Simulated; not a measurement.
K2NaAlF6

```xyz
40
Lattice="8.0819 0.0000 0.0000 0.0000 8.0819 0.0000 0.0000 0.0000 8.0819" Properties=species:S:1:pos:R:3 pbc="T T T"
Al    0.0000    0.0000    0.0000
Al    4.0409    4.0409    0.0000
Al    4.0409    0.0000    4.0409
Al    0.0000    4.0409    4.0409
F     1.8122    0.0000    0.0000
F     5.8532    4.0409    0.0000
F     5.8532    0.0000    4.0409
F     1.8122    4.0409    4.0409
F     0.0000    1.8122    0.0000
F     4.0409    5.8532    0.0000
F     4.0409    1.8122    4.0409
F     0.0000    5.8532    4.0409
F     6.2697    0.0000    0.0000
F     2.2287    4.0409    0.0000
F     2.2287    0.0000    4.0409
F     6.2697    4.0409    4.0409
F     4.0409    2.2287    0.0000
F     0.0000    6.2697    0.0000
F     0.0000    2.2287    4.0409
F     4.0409    6.2697    4.0409
F     0.0000    0.0000    1.8122
F     4.0409    4.0409    1.8122
F     4.0409    0.0000    5.8532
F     0.0000    4.0409    5.8532
F     4.0409    0.0000    2.2287
F     0.0000    4.0409    2.2287
F     0.0000    0.0000    6.2697
F     4.0409    4.0409    6.2697
K     2.0205    2.0205    2.0205
K     6.0614    6.0614    2.0205
K     6.0614    2.0205    6.0614
K     2.0205    6.0614    6.0614
K     6.0614    2.0205    2.0205
K     2.0205    6.0614    2.0205
K     2.0205    2.0205    6.0614
K     6.0614    6.0614    6.0614
Na    4.0409    0.0000    0.0000
Na    0.0000    4.0409    0.0000
Na    0.0000    0.0000    4.0409
Na    4.0409    4.0409    4.0409
```

Space group Fm-3m; built by placing these elements on a known structure type.

All numbers below come from DFT, PAW plane waves, r2SCAN.

Question: Predict the valence pseudo-density and electron localisation function between the atoms.

Answer: Al–F (1.81 Å): ρ is about 0.61 e/Å³ halfway; the ELF peaks at about 0.85 in the valence shell of F, 0.6 Å from its nucleus, and is about 0.75 at the midpoint.
Na–F (2.23 Å): the density is about 0.17 e/Å³ at the midpoint; the ELF is about 0.05 at the midpoint (a largely ionic contact).
K–F (2.86 Å): ρ is about 0.07 e/Å³ halfway; the ELF is about 0 at the midpoint (a largely ionic contact).
Bader's partition of the density gives Al +2.63, F −0.89, K +0.90 and Na +0.90 e.

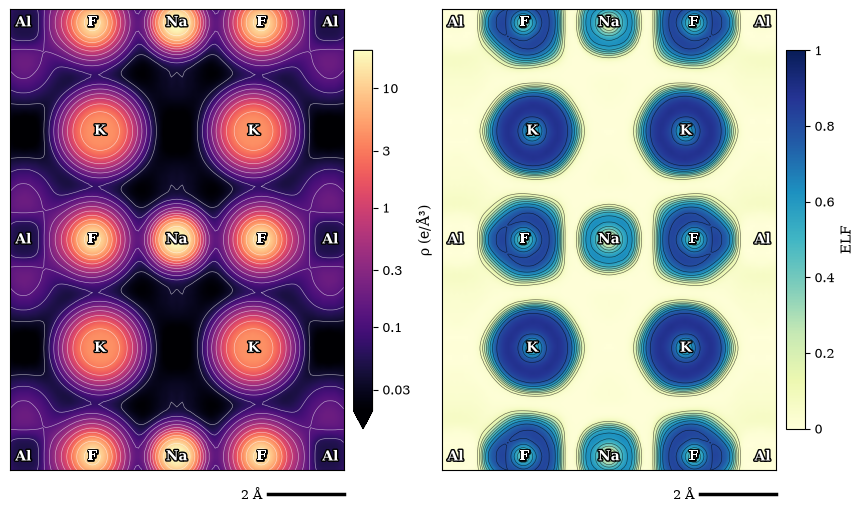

Computed valence pseudo-density and electron localisation function on the (101) plane of the conventional cell, in this order. 

Core electrons are frozen (PAW), and the valence fields are smoothed inside the atomic spheres.

Run time: the run behind this (10 atoms in its input) took 55 s (wall time) on 2 threads of Intel Xeon Platinum 8375C (Ice Lake). The command was `dft run input.yaml --threads 2 --pin off --max-ram 3584MiB --backend cpu --events-out ev --progress --plain --runs-dir out`. The host was shared with other jobs. The program was a development build.
